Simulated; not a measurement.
# WSe2: single-point calculation (part 1 of 3)

WSe2 (6 atoms in the cell), computed with DFT LDA+U, non-collinear, scalar-relativistic, plane waves, PAW, Ueff = 2 eV on W atom 1 d; Ueff = 2 eV on W atom 4 d.

The structure was built on a prototype by a generator; it need not be a known phase. It belongs to a series of runs on one base structure; here: canted directions held. Figures and captions count atoms from 1; the log counts them from 0 in places.

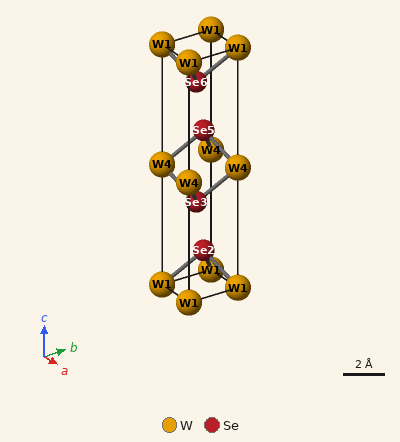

*The structure (ball-and-stick view of the cell of the calculation, seen slightly off an axis; atoms are numbered from 1 in the order of the input). An atom can appear more than once, as a periodic image.*

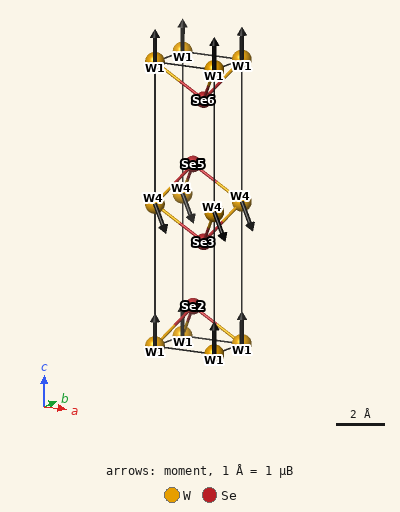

*Magnetic moments of the sites as black arrows (ball-and-stick view of the cell of the calculation, seen slightly off an axis; atoms are numbered from 1 in the order of the input); small moments hardly show.*

Site moments: W1, W4 (1.41 μB). They are counted near the atoms and needn't add up to the moment of the cell.

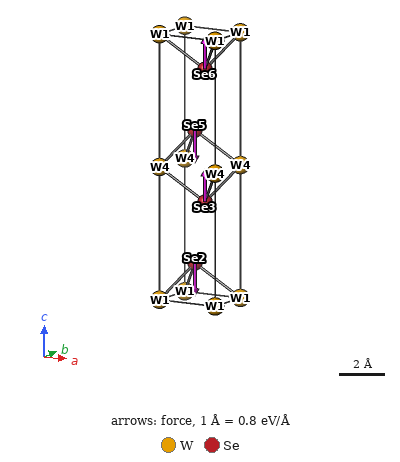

*Forces on the atoms as pink arrows (ball-and-stick view of the cell of the calculation, seen slightly off an axis; atoms are numbered from 1 in the order of the input).*

The largest act on all 4 Se atoms (1.24 eV/Å). The geometry is not a stationary point of this energy.

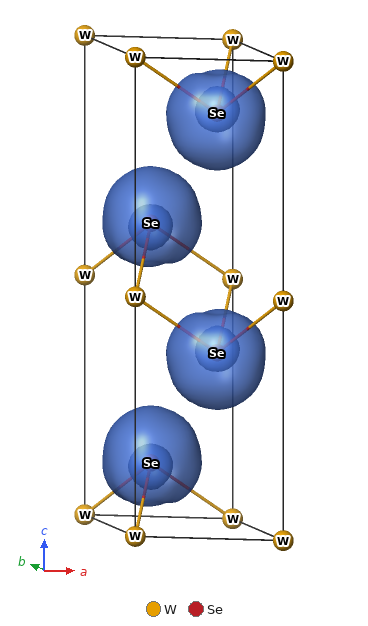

*Isosurface of the electron localisation function at 0.65 (blue), seen slightly off an axis. Only the valence region is drawn (cores and ρ < 0.01 e/Å³ removed). Sticks mark near contacts. The outline is the calculation cell.*

Profiles from the grid: W–Se (2.66 Å): the ELF is about 0.50 at the midpoint. The fields are those of the smooth PAW valence density.

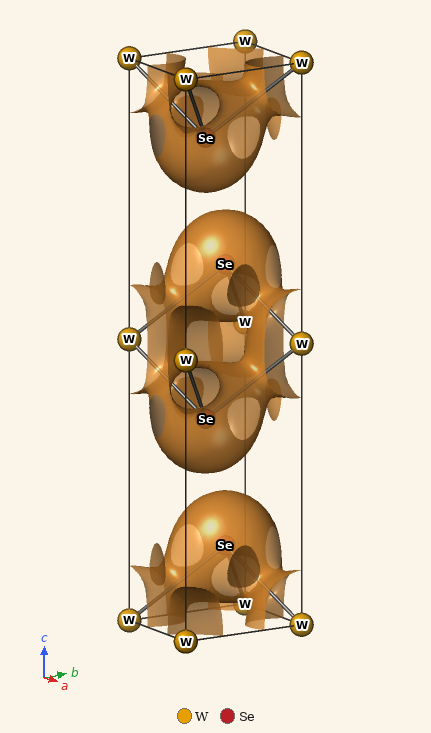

*Isosurface of the valence pseudo-density at 0.3 e/Å³ (orange), seen slightly off an axis. Sticks mark near contacts. The outline is the calculation cell.*

At this value the density is joined into sheets; it holds about 85 % of the electrons treated as valence (semicore included). On the grid the lowest density along these lines, outside the cores, is 0.43 e/Å³ (W–Se, 2.66 Å).

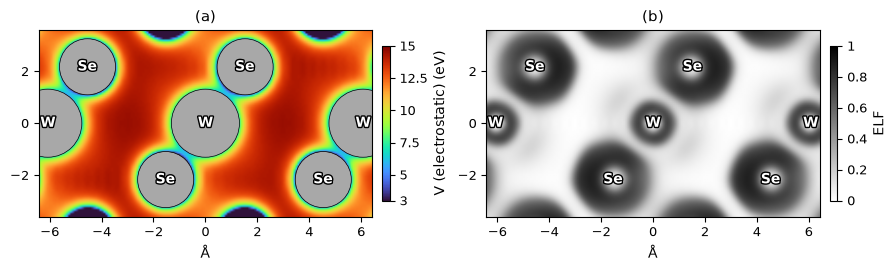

*(a) electrostatic potential (local pseudopotential plus Hartree) felt by an electron; (b) electron localisation function on the (110) plane of the calculation cell. Grey discs, where drawn, cover atomic cores.*

Atoms in the plane: W and Se. W–Se (2.66 Å): the ELF is about 0.50 at the midpoint. The strong features right at W lie inside the PAW spheres (semicore, d or f shells) and say nothing about bonding. Outside the cores the potential energy rises away from the atoms and is highest about 2.6 Å from the nearest atoms; outside the discs it spans about 11 eV, and its zero is arbitrary.

These pictures come from the run below.

### The input
```yaml
crystal:
  lattice:
    - [3.76352778, 0.0, 0.0]
    - [-1.88176389, 3.25931067, 0.0]
    - [0.0, 0.0, 12.14270284]
  atoms:
    - { symbol: W, position: [0.0, 0.0, 0.0], spin: 2.0, spin_axis: [0.0, 0.0, 1.0] }
    - { symbol: Se, position: [0.3333333333, 0.6666666667, 0.126] }
    - { symbol: Se, position: [0.6666666667, 0.3333333333, 0.374] }
    - { symbol: W, position: [0.0, 0.0, 0.5], spin: 2.0, spin_axis: [0.5, 0.0, -0.866025] }
    - { symbol: Se, position: [0.3333333333, 0.6666666667, 0.626] }
    - { symbol: Se, position: [0.6666666667, 0.3333333333, 0.874] }
basis:
  ecutwfc: 420
  ecutrho_ratio: 4
kpoints:
  mp_grid: { grid: [6, 6, 2] }
hamiltonian:
  xc: lda
  hubbard:
    sites:
      - { site: 0, l: d, u_eff: 2.0, starting_ns: [{ occupation_matrix: s0 }] }
      - { site: 3, l: d, u_eff: 2.0, starting_ns: [{ occupation_matrix: s3 }] }
    occupation_matrices:
      s0:
        spinor_matrix:
          - [[0.02, 0.0], [0.0, 0.0], [0.0, 0.0], [0.0, 0.0], [0.0, 0.0], [0.0, 0.0], [0.0, 0.0], [0.0, 0.0], [0.0, 0.0], [0.0, 0.0]]
          - [[0.0, 0.0], [0.31255, 0.0], [0.0, 0.0], [0.0, 0.0], [-0.43856, 0.0], [0.0, 0.0], [0.0, 0.0], [0.0, 0.0], [0.0, 0.0], [0.0, 0.0]]
          - [[0.0, 0.0], [0.0, 0.0], [0.31255, 0.0], [-0.43856, 0.0], [0.0, 0.0], [0.0, 0.0], [0.0, 0.0], [0.0, 0.0], [0.0, 0.0], [0.0, 0.0]]
          - [[0.0, 0.0], [0.0, 0.0], [-0.43856, 0.0], [0.67745, 0.0], [0.0, 0.0], [0.0, 0.0], [0.0, 0.0], [0.0, 0.0], [0.0, 0.0], [0.0, 0.0]]
          - [[0.0, 0.0], [-0.43856, 0.0], [0.0, 0.0], [0.0, 0.0], [0.67745, 0.0], [0.0, 0.0], [0.0, 0.0], [0.0, 0.0], [0.0, 0.0], [0.0, 0.0]]
          - [[0.0, 0.0], [0.0, 0.0], [0.0, 0.0], [0.0, 0.0], [0.0, 0.0], [0.02, 0.0], [0.0, 0.0], [0.0, 0.0], [0.0, 0.0], [0.0, 0.0]]
          - [[0.0, 0.0], [0.0, 0.0], [0.0, 0.0], [0.0, 0.0], [0.0, 0.0], [0.0, 0.0], [0.02, 0.0], [0.0, 0.0], [0.0, 0.0], [0.0, 0.0]]
          - [[0.0, 0.0], [0.0, 0.0], [0.0, 0.0], [0.0, 0.0], [0.0, 0.0], [0.0, 0.0], [0.0, 0.0], [0.02, 0.0], [0.0, 0.0], [0.0, 0.0]]
          - [[0.0, 0.0], [0.0, 0.0], [0.0, 0.0], [0.0, 0.0], [0.0, 0.0], [0.0, 0.0], [0.0, 0.0], [0.0, 0.0], [0.02, 0.0], [0.0, 0.0]]
          - [[0.0, 0.0], [0.0, 0.0], [0.0, 0.0], [0.0, 0.0], [0.0, 0.0], [0.0, 0.0], [0.0, 0.0], [0.0, 0.0], [0.0, 0.0], [0.02, 0.0]]
      s3:
        spinor_matrix:
          - [[0.02, 0.0], [0.0, 0.0], [0.0, 0.0], [0.0, 0.0], [0.0, 0.0], [0.0, 0.0], [0.0, 0.0], [0.0, 0.0], [0.0, 0.0], [0.0, 0.0]]
          - [[0.0, 0.0], [0.0396, 0.0], [0.0, 0.0], [0.0, 0.0], [-0.02938, 0.0], [0.0, 0.0], [0.07314, 0.0], [0.0, 0.0], [0.0, 0.0], [-0.10964, 0.0]]
          - [[0.0, 0.0], [0.0, 0.0], [0.0396, 0.0], [-0.02938, 0.0], [0.0, 0.0], [0.0, 0.0], [0.0, 0.0], [0.07314, 0.0], [-0.10964, 0.0], [0.0, 0.0]]
          - [[0.0, 0.0], [0.0, 0.0], [-0.02938, 0.0], [0.06404, 0.0], [0.0, 0.0], [0.0, 0.0], [0.0, 0.0], [-0.10964, 0.0], [0.16436, 0.0], [0.0, 0.0]]
          - [[0.0, 0.0], [-0.02938, 0.0], [0.0, 0.0], [0.0, 0.0], [0.06404, 0.0], [0.0, 0.0], [-0.10964, 0.0], [0.0, 0.0], [0.0, 0.0], [0.16436, 0.0]]
          - [[0.0, 0.0], [0.0, 0.0], [0.0, 0.0], [0.0, 0.0], [0.0, 0.0], [0.02, 0.0], [0.0, 0.0], [0.0, 0.0], [0.0, 0.0], [0.0, 0.0]]
          - [[0.0, 0.0], [0.07314, 0.0], [0.0, 0.0], [0.0, 0.0], [-0.10964, 0.0], [0.0, 0.0], [0.29295, 0.0], [0.0, 0.0], [0.0, 0.0], [-0.40918, 0.0]]
          - [[0.0, 0.0], [0.0, 0.0], [0.07314, 0.0], [-0.10964, 0.0], [0.0, 0.0], [0.0, 0.0], [0.0, 0.0], [0.29295, 0.0], [-0.40918, 0.0], [0.0, 0.0]]
          - [[0.0, 0.0], [0.0, 0.0], [-0.10964, 0.0], [0.16436, 0.0], [0.0, 0.0], [0.0, 0.0], [0.0, 0.0], [-0.40918, 0.0], [0.63341, 0.0], [0.0, 0.0]]
          - [[0.0, 0.0], [-0.10964, 0.0], [0.0, 0.0], [0.0, 0.0], [0.16436, 0.0], [0.0, 0.0], [-0.40918, 0.0], [0.0, 0.0], [0.0, 0.0], [0.63341, 0.0]]
    ns_hold: { iters: 8 }
scf:
  occupations: { method: gaussian, width: 0.05 }
  lower_state_search: "off"
  max_iter: 150
output:
  forces: true
  stress: true
  eigenvalues: true
  populations: true
  hubbard: { sites: [{ site: 0, l: d }, { site: 3, l: d }] }
  write_density: true
  write_potential: true
  elf: true
  volumetric_format: npy
magnetization:
  noncollinear: true
  spin_orbit: false
  spin_locking: { lock_directions: true }
```

Launch command:
```bash
dft run input.yaml --threads 4 --pin off --max-ram 6144MiB --backend cpu --events-out ev --progress --plain --runs-dir out
```

### Output
```
Warning: output.stress: scf.convergence.dr2_threshold = 1e-7 eV (the SCF's general default) is looser than the 6e-10 eV advised for a printed stress (1e-10 eV for each atom of the cell: 6). What an SCF threshold leaves in a stress goes as its square root, and in the free energy as the threshold itself, and one threshold admits the most on a small cell: of the crystals measured, under no hybrid functional and no lock of the moments, on runs that ended without the residual-converged pass, on stresses that held no estimate of that error, the worst erred by over 100 MPa in a component at 1e-7 eV an atom and by under 5 at 1e-10. Set scf.convergence.dr2_threshold to 6e-10 eV or tighter. The threshold is an SCF's pass mark: one that does not reach it within its budget of iterations ends unconverged, or closes short of it on a stop that the run arms, and scf.convergence.dr2_threshold's page says what that costs each kind of run
Warning: output.stress: the lock of the moments that magnetization.spin_locking holds to the close lets an SCF meet its threshold on dr2 anywhere within the lock's freeze window, and the stress can move with the moments there: no threshold on dr2 bounds that. The window is the square root of the freeze energy over magnetization.spin_locking.lambda. Set magnetization.spin_locking.freeze_energy_tol to 1e-7 of magnetization.spin_locking.lambda or tighter (1e-7 eV at magnetization.spin_locking.lambda's default), and hold the SCF's own gates tight with it: the threshold on dr2 and, on a non-collinear run, whose gate on the magnetisation can be let go, scf.convergence.magnetization_residual_energy_tol, under 2e-7 eV over the cell's volume in cubic angstroms (a run under these bars is not thereby shown to hold its stress)
W: projections on atomic orbitals take those of the free atom [Kr 4d10 4f14] 5s2 5p6 5d4 6s2, of charge +0.00 (hamiltonian.pseudopotentials.projection_atoms); the dataset's partial waves leave at most 6.5e-5 of an orbital's norm unspanned inside its sphere
Se: projections on atomic orbitals take those of the free atom [Ar] 3d10 4s2 4p4, of charge +0.00 (hamiltonian.pseudopotentials.projection_atoms); the dataset's partial waves leave at most 2.3e-6 of an orbital's norm unspanned inside its sphere
Engine: dft, aarch64-unknown-linux-gnu
Pseudopotentials: kind: paw
Pseudopotential: W, paw, valence charge 14, recommended cutoff 420 eV (normal), W.paw
Pseudopotential: Se, paw, valence charge 16, recommended cutoff 420 eV (normal), Se.paw
Functional definition: SPW92
  exchange = slater_x
  correlation = pw_c
Crystal: 6 atoms, lattice volume = 148.949 Å³
Basis set: ecut = 420 eV, 2909 PW (Γ)
Bands: 112, of which v1, the nominal top of the filled ones, is band 92 counted from 1 (91 counted from 0)
Symmetry: 2 space group operations
Magnetic group: BNS 2.4 (UNI 4), of the structure as read, at distance tolerance 5.3e-5 Å
k-points: 40 of 72
Non-local potential: W, projectors of the file, l = 0: 3, l = 1: 2, l = 2: 2, l = 3: 1
Non-local potential: Se, projectors of the file, l = 0: 2, l = 1: 2, l = 2: 3, l = 3: 1
PAW form: soft (Blöchl's): semilocal exchange-correlation on the pseudo side does not see the compensation charge
PAW frozen core: W, regenerated for the run's functional, and the local potential with it (the file was generated under x = pbe(κ = 0.804, μ = 0.2195149727645171), c = pbe(β = 0.06672455060314922))
PAW frozen core: Se, regenerated for the run's functional, and the local potential with it (the file was generated under x = pbe(κ = 0.804, μ = 0.2195149727645171), c = pbe(β = 0.06672455060314922))
PAW one-centre angular grid: W, 590 points (default); XC on 64 Gauss nodes
PAW one-centre angular grid: Se, 590 points (default); XC on 64 Gauss nodes
Initial density: superposition of atomic densities (chi_scale 0.1, normalization cell)
Starting moments: Σ|m| = 4 μB on 2 of 6 sites
Initial wavefunctions: pseudopotential atomic-orbital guess
Functional: x = slater, c = lda
```

Time and hardware: the run behind this (6 atoms in its input) took 5.1 min (wall time) on 4 threads of Arm Neoverse N1, with a peak memory of 1.7 GiB. The host was shared, and the program was a development build.
